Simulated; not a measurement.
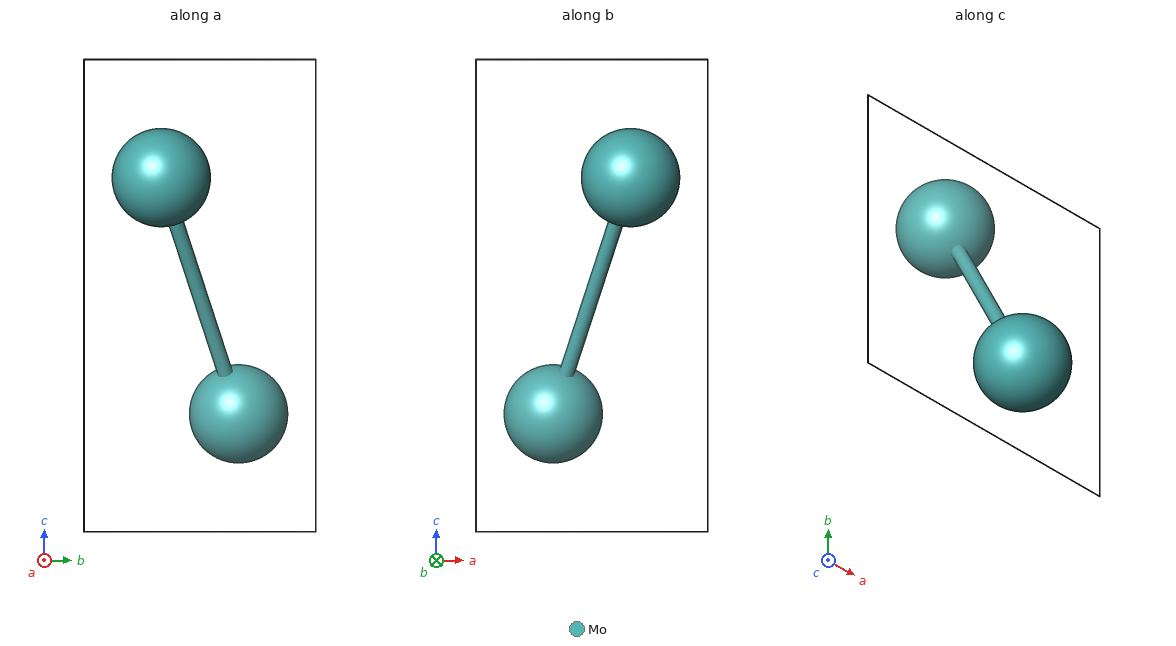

Drawn in the ball-and-stick manner and seen along the a axis, along the b axis and along the c axis. Atoms at the boundary of the conventional unit cell (the box) are drawn once for each face, edge or corner they touch.

Lattice parameters: a = 2.8394 Å, b = 2.8394 Å, c = 5.0086 Å, α = 90.000°, β = 90.000°, γ = 120.000°.

**Put the structure into a CIF in P1 with every atom of the cell.**

```cif
data_structure
_symmetry_space_group_name_H-M 'P 1'
_symmetry_Int_Tables_number 1
_cell_length_a 2.8394
_cell_length_b 2.8394
_cell_length_c 5.0086
_cell_angle_alpha 90.000
_cell_angle_beta 90.000
_cell_angle_gamma 120.000
_cell_volume 34.97
loop_
_atom_site_label
_atom_site_type_symbol
_atom_site_fract_x
_atom_site_fract_y
_atom_site_fract_z
_atom_site_occupancy
Mo1 Mo 0.3333 0.6667 0.2500 1
Mo2 Mo 0.6667 0.3333 0.7500 1
```

The structure was taken from a structure type filled with this element by a generator (whether the element takes this form wasn't checked). Earlier steps of the study may have refined or changed the cell and positions. It was run through an electronic-structure code as a DFT input.

At this level of theory the cell isn't at rest (stretched, at -23 GPa), so its distances can differ from those at equilibrium, the more so the softer the solid.

The PBEsol equation of state behind this (2 atoms in its input) took 1.6 s (wall time) on 2 threads of Arm Neoverse V2. Command: `dft run input.yaml --threads 2 --pin off --max-ram 5120MiB --backend cpu --events-out ev --progress --plain --runs-dir out`. The host was shared, so the time is rough. The program was a development build.
